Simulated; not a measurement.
System: HfO₂, space group Fm-3m (No. 225) (cell built by us, not taken from a database).

Input of the run:
```
crystal:
  lattice:
    - [0.0, 2.5219132259, 2.5219132259]
    - [2.5219132259, 0.0, 2.5219132259]
    - [2.5219132259, 2.5219132259, 0.0]
  atoms:
    - { symbol: Hf, position: [0.0, 0.0, 0.0] }
    - { symbol: O, position: [0.75, 0.75, 0.75] }
    - { symbol: O, position: [0.25, 0.25, 0.25] }
kpoints:
  mp_grid: { grid: [6, 6, 6] }
hamiltonian:
  xc: pbesol
scf:
  occupations: { method: fixed }
phonons:
  method: dfpt
  dielectric: true
  qpoints: [[0, 0, 0]]
  rigid_motions: translations
```

Launched with:
```bash
dft run input.yaml --threads 2 --pin off --max-ram 29491MiB --backend cpu --events-out ev --progress --plain --runs-dir out
```

Calculation: perturbation theory at the zone centre of a relaxed insulator, optical modes (intensities summed over a level), dielectric tensors and Born charges, a negative frequency is imaginary, spin-unpolarised plane waves. Level: PBEsol.

- periodic directions: 3
- potentials: PAW
- wave cutoff: 420 eV
- k mesh: 6×6×6

Describe the result: the infrared spectrum of the zone-centre phonons.

The strongest infrared line is at 236.0 cm⁻¹, the only infrared-active level.

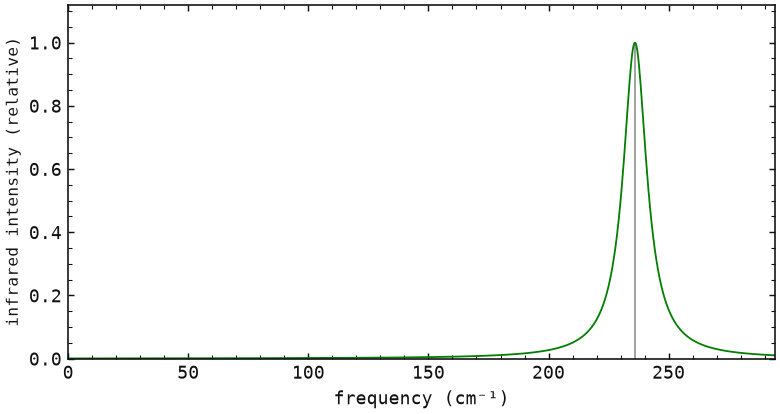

Lines are broadened by Lorentzians of 12 cm⁻¹ full width; the spectrum is scaled to its strongest line. These are zero-field (TO) frequencies; inactive modes don't show.

Cost: the PBEsol phonon run behind this took 20 s of wall time on 2 threads of AMD EPYC 7R13 (Zen 3), with a peak memory of 0.63 GiB. The host was shared, so the time is rough. The program was a development build.
